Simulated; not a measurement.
**Geometry relaxation of C (part 2 of 2)**

The same run, continued: C (Fm-3m, 1 atom in the cell); DFT, PBEsol, plane waves, PAW, no spin polarisation; cutoff 420 eV, 24×24×24 k-mesh, Gaussian smearing of 2 eV. The structure was built on a prototype by a generator; it need not be a known phase. Some settings of this run were made unusual or wrong on purpose.

Geometry of the input (Å; fractional positions):
```
0.0000  1.4812  1.4812
1.4812  0.0000  1.4812
1.4812  1.4812  0.0000
C  0.0000  0.0000  0.0000
```

**Log, continued**
```
relax step   6: F+E_penalty+E_count = -242.59715269 eV  Δ(F+E_penalty+E_count) = +3.702e-5 eV  max|allowed force component| = 0.000e0 eV/Å  Δτ_max = 0.0000 Å  P = +0.050 GPa  Ω = 7.214 Å³  energy of the carried Pulay correction = -1.270e-4 eV  (3 SCF iters, dr2 threshold 1.00e-7 eV, accepted)
iter 1 solved again at ethr=1.54e-6 eV; its pass at ethr=3.10e-3 eV (dr2=6.16e-5 eV) is discarded
SCF iter   1: F=—  HF=-242.597272 eV  |F-HF|=—  |Δ(HF+E_count)|=         —  Δρ=2.22e-5  dr2=6.56e-9  ethr=1.54e-6  ⟨swp⟩=2.2  Hψ=25248  notcnv=0
eigensolver tolerance schedule: the retry pair's looser diagonalisation over-reported the residual by 9385.03 of it (diagonalisation noise at an unbounded share of the residual, at the tolerance the schedule requests for it); recorded, not acted on — ethr = c·dr2/N_el stays at c = 1.0e-1
SCF iter   2: F=—  HF=-242.597273 eV  |F-HF|=—  |Δ(HF+E_count)|=   8.65e-7  Δρ=1.08e-5  dr2=1.36e-9  ethr=1.64e-10  ⟨swp⟩=1.9  Hψ=3505  notcnv=0
SCF iter   3: F=-242.597273 eV  HF=-242.597273 eV  |F-HF|=1.42e-11  |Δ(HF+E_count)|=   1.57e-9  Δρ=8.33e-7  dr2=8.13e-12  ethr=1.00e-12  ⟨swp⟩=3.3  Hψ=10133  notcnv=0
SCF 7 converged in 3 iterations: F = -242.597273 eV  dr2 = 8.13e-12
relax step   7: F+E_penalty+E_count = -242.59727260 eV  Δ(F+E_penalty+E_count) = -1.199e-4 eV  max|allowed force component| = 0.000e0 eV/Å  Δτ_max = 0.0000 Å  P = +0.064 GPa  Ω = 7.214 Å³  stress off target by 6.39e-2 GPa  SCF on the basis re-selected at this cell (its energy is not comparable with the rows above)  (3 SCF iters)
basis re-selected at this cell: Δ(F+E_penalty+E_count) = -1.199e-4 eV, ΔP = +0.014 GPa vs the last step (what re-selecting the basis moved, of the pressure what is left beyond the Pulay correction that the steps carried, after the strain that the cell walked since its last selection, with what the two solves' SCF thresholds leave and, on support functions, any second-order correction that the steps lacked; it is no measure of the basis error at this ecutwfc). This SCF's stress stands 6.39e-2 GPa from its target on what of the cell is left free (relax.cell.stress_tol is 5.00e-2 GPa) and its largest allowed force component is 0.00e0 eV/Å (relax.f_tol is 5.00e-3 eV/Å): not within both, so this SCF does not close the relaxation
Crystal: 1 atoms, lattice volume = 7.217 Å³
iter 1 solved again at ethr=3.34e-10 eV; its pass at ethr=3.10e-3 eV (dr2=1.34e-8 eV) is discarded
SCF iter   1: F=—  HF=-242.597261 eV  |F-HF|=—  |Δ(HF+E_count)|=         —  Δρ=1.68e-5  dr2=1.32e-8  ethr=3.34e-10  ⟨swp⟩=2.3  Hψ=23194  notcnv=0
preconditioner: auto → none  [metal: Δε(μ)=0.016 eV  Ē_g=24.210 eV  σ=2.000 eV  W_gap=0.00  n_scr=0 (ndim 8)  ℏωp=27.6 eV  f_vac=0.000  D(μ)=0.39/eV (n_scr^D=0)]
SCF iter   2: F=-242.597262 eV  HF=-242.597262 eV  |F-HF|=6.38e-10  |Δ(HF+E_count)|=   1.00e-6  Δρ=6.61e-6  dr2=2.00e-9  ethr=2.55e-10  ⟨swp⟩=2.0  Hψ=7954  notcnv=0
SCF 8 converged in 2 iterations: F = -242.597262 eV  dr2 = 2.00e-9
relax step   8: F+E_penalty+E_count = -242.59726229 eV  Δ(F+E_penalty+E_count) = +1.031e-5 eV  max|allowed force component| = 0.000e0 eV/Å  Δτ_max = 0.0000 Å  P = +0.001 GPa  Ω = 7.217 Å³  energy of the carried Pulay correction = -1.091e-5 eV  (2 SCF iters, dr2 threshold 1.02e-8 eV, accepted)
iter 1 solved again at ethr=1.51e-6 eV; its pass at ethr=3.10e-3 eV (dr2=6.04e-5 eV) is discarded
SCF iter   1: F=—  HF=-242.597265 eV  |F-HF|=—  |Δ(HF+E_count)|=         —  Δρ=6.12e-6  dr2=1.76e-9  ethr=1.51e-6  ⟨swp⟩=2.2  Hψ=25263  notcnv=0
eigensolver tolerance schedule: the retry pair's looser diagonalisation over-reported the residual by 34299.66 of it (diagonalisation noise at an unbounded share of the residual, at the tolerance the schedule requests for it); recorded, not acted on — ethr = c·dr2/N_el stays at c = 1.0e-1
SCF iter   2: F=—  HF=-242.597266 eV  |F-HF|=—  |Δ(HF+E_count)|=   1.26e-6  Δρ=2.75e-6  dr2=3.52e-10  ethr=4.40e-11  ⟨swp⟩=2.2  Hψ=3884  notcnv=0
SCF iter   3: F=-242.597266 eV  HF=-242.597266 eV  |F-HF|=1.39e-12  |Δ(HF+E_count)|=  2.64e-10  Δρ=1.69e-7  dr2=8.01e-13  ethr=1.00e-12  ⟨swp⟩=3.1  Hψ=9458  notcnv=0
SCF 9 converged in 3 iterations: F = -242.597266 eV  dr2 = 8.01e-13
relax step   9: F+E_penalty+E_count = -242.59726645 eV  Δ(F+E_penalty+E_count) = -4.160e-6 eV  max|allowed force component| = 0.000e0 eV/Å  Δτ_max = 0.0000 Å  P = +0.001 GPa  Ω = 7.217 Å³  stress off target by 1.42e-3 GPa  SCF on the basis re-selected at this cell (its energy is not comparable with the rows above)  (3 SCF iters)
```

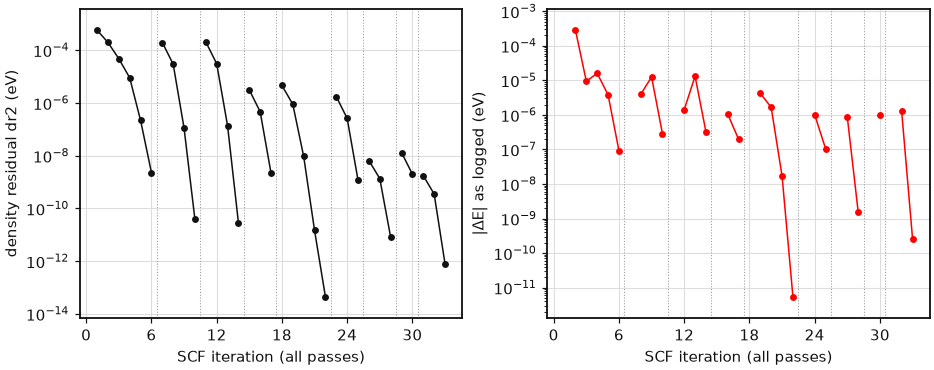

*Convergence of the self-consistent field: density residual dr2 and size of the energy change against the SCF iteration. The dotted lines part the SCF passes of the relaxation: geometry steps, rejected trials and re-solves on a re-selected basis.*

The 9 passes take 2 to 6 iterations each, 33 in all.

```
basis re-selected at this cell: Δ(F+E_penalty+E_count) = -4.160e-6 eV, ΔP = +0.001 GPa vs the last step (what re-selecting the basis moved, of the pressure what is left beyond the Pulay correction that the steps carried, after the strain that the cell walked since its last selection, with what the two solves' SCF thresholds leave and, on support functions, any second-order correction that the steps lacked; it is no measure of the basis error at this ecutwfc). This SCF's stress stands 1.42e-3 GPa from its target on what of the cell is left free (relax.cell.stress_tol is 5.00e-2 GPa) and its largest allowed force component is 0.00e0 eV/Å (relax.f_tol is 5.00e-3 eV/Å): within both
SCF converged after 3 iterations
Free energy (F): -242.597266 eV
Harris-Foulkes:  -242.597266 eV  (|F-HF|=1.39e-12)
Internal energy: -241.820468 eV  (E = F + TS)
E sigma→0 (E₀):  -242.208867 eV
Entropy (-TS):   -0.776799 eV (-776.799 meV/atom)
Fermi energy:    10.498792 eV
--- Per-component energies (eV) ---
  E_band       = 13.910634
  E_kinetic    = 77.759815
  E_local      = -42.376268  (includes V_loc(G=0)·N_el)
  E_nonlocal   = 28.573454
  E_hartree    = 5.422705
  E_xc         = -45.783380
  E_vxc        = -56.783441  (∫ρ·V_xc dr)
  E_paw        = -93.269559  (= ΣΔE_a)
  E_vpaw       = -4.108336  (= ΣTr[D̂ρ^β])
  E_aug_tail   = 0.000001  (compensation charges beyond the density's cutoff)
  E_ewald      = -172.168335
  E_core_change = 0.021101  (= ΣΔE_core)
  E_smearing   = -0.776799  (= −TS)
  E_closure    = 0.000000  (closes the sum)
  Σ components = -242.597266   (vs F -242.597266, Δ=0.00e0)
--- Forces (eV/Å), atoms counted from 1 ---
  atom   1  C      0.00000000    -0.00000000    -0.00000000
  max |Σ_I F_I| component: 1.54e-33 eV/Å
--- Stress (GPa, compression-positive) ---
        0.001424       0.000000       0.000000
        0.000000       0.001424       0.000000
        0.000000      -0.000000       0.001424
  P = ⅓ Tr σ = 0.0014 GPa (0.014 kbar)
--- Relaxed structure (6 steps of the walk, 6 accepted, 3 SCFs on fresh bases) ---
  F+E_penalty+E_count = -242.59726645 eV   max|allowed force component| = 0.000e0 eV/Å   (the final SCF, on the basis selected at the relaxed cell)
  cell:  # Å, volume = 7.2175 Å³
    - [-3.458483880288443e-33, 1.5338566961390054, 1.5338566961390054]
    - [1.5338566961390054, -7.18549654638227e-33, 1.5338566961390054]
    - [1.5338566961390054, 1.5338566961390054, -2.555077324448965e-33]
  atoms:
    - { symbol: C, position: [0.0, 0.0, 0.0] }
```

**Trajectory as extended XYZ (Å, eV, eV/Å), 9 frames, from step=1 to step=9**
```
1
Lattice="0.0000 1.4812 1.4812 1.4812 0.0000 1.4812 1.4812 1.4812 0.0000" Properties=species:S:1:pos:R:3:forces:R:3 step=1 energy=-242.55738 pressure_GPa=19.38
C     0.0000    0.0000    0.0000    0.0000   0.0000   0.0000
1
Lattice="0.0000 1.5037 1.5037 1.5037 0.0000 1.5037 1.5037 1.5037 0.0000" Properties=species:S:1:pos:R:3:forces:R:3 step=2 energy=-242.58339 pressure_GPa=9.77
C     0.0000    0.0000    0.0000    0.0000   0.0000   0.0000
1
Lattice="0.0000 1.5280 1.5280 1.5280 0.0000 1.5280 1.5280 1.5280 0.0000" Properties=species:S:1:pos:R:3:forces:R:3 step=3 energy=-242.59323 pressure_GPa=0.99
C     0.0000    0.0000    0.0000    0.0000   0.0000   0.0000
1
Lattice="0.0000 1.5312 1.5312 1.5312 0.0000 1.5312 1.5312 1.5312 0.0000" Properties=species:S:1:pos:R:3:forces:R:3 step=4 energy=-242.59322 pressure_GPa=-0.04
C     0.0000    0.0000    0.0000    0.0000   0.0000   0.0000
1
Lattice="0.0000 1.5312 1.5312 1.5312 0.0000 1.5312 1.5312 1.5312 0.0000" Properties=species:S:1:pos:R:3:forces:R:3 step=5 energy=-242.59719 pressure_GPa=0.79
C     0.0000    0.0000    0.0000    0.0000   0.0000   0.0000
1
Lattice="0.0000 1.5336 1.5336 1.5336 0.0000 1.5336 1.5336 1.5336 0.0000" Properties=species:S:1:pos:R:3:forces:R:3 step=6 energy=-242.59715 pressure_GPa=0.05
C     0.0000    0.0000    0.0000    0.0000   0.0000   0.0000
1
Lattice="0.0000 1.5336 1.5336 1.5336 0.0000 1.5336 1.5336 1.5336 0.0000" Properties=species:S:1:pos:R:3:forces:R:3 step=7 energy=-242.59727 pressure_GPa=0.06
C     0.0000    0.0000    0.0000    0.0000   0.0000   0.0000
1
Lattice="0.0000 1.5339 1.5339 1.5339 0.0000 1.5339 1.5339 1.5339 0.0000" Properties=species:S:1:pos:R:3:forces:R:3 step=8 energy=-242.59726 pressure_GPa=0.00
C     0.0000    0.0000    0.0000    0.0000   0.0000   0.0000
1
Lattice="0.0000 1.5339 1.5339 1.5339 0.0000 1.5339 1.5339 1.5339 0.0000" Properties=species:S:1:pos:R:3:forces:R:3 step=9 energy=-242.59727 pressure_GPa=0.00
C     0.0000    0.0000    0.0000    0.0000   0.0000   0.0000
```

**What the run reported**

| quantity | value |
| --- | --- |
| outcome | converged |
| space group (tolerance 0.01 Å) | Fm-3m (225) |
| electrons treated | 4 |
| free energy | −242.5973 eV |
| Fermi energy | 10.499 eV |
| pressure | 0.00 GPa |
| final volume | 7.22 Å³ |
| largest force (length of the vector) at the end | under 0.001 eV/Å |
| final cell | a = 2.169 Å, b = 2.169 Å, c = 2.169 Å, α = 60.00°, β = 60.00°, γ = 60.00° |
| hardware | 1 thread of Arm Neoverse V1, 112 GiB of memory available, shared host |
| wall time | 13 s |
| peak memory | 0.27 GiB |

The input was spoiled on purpose: a smearing of electronvolts (`scf.occupations`). So wide a smearing fills empty bands and washes out gaps and moments. The run converged all the same; its numbers are those of the faulty input and shouldn't be used.
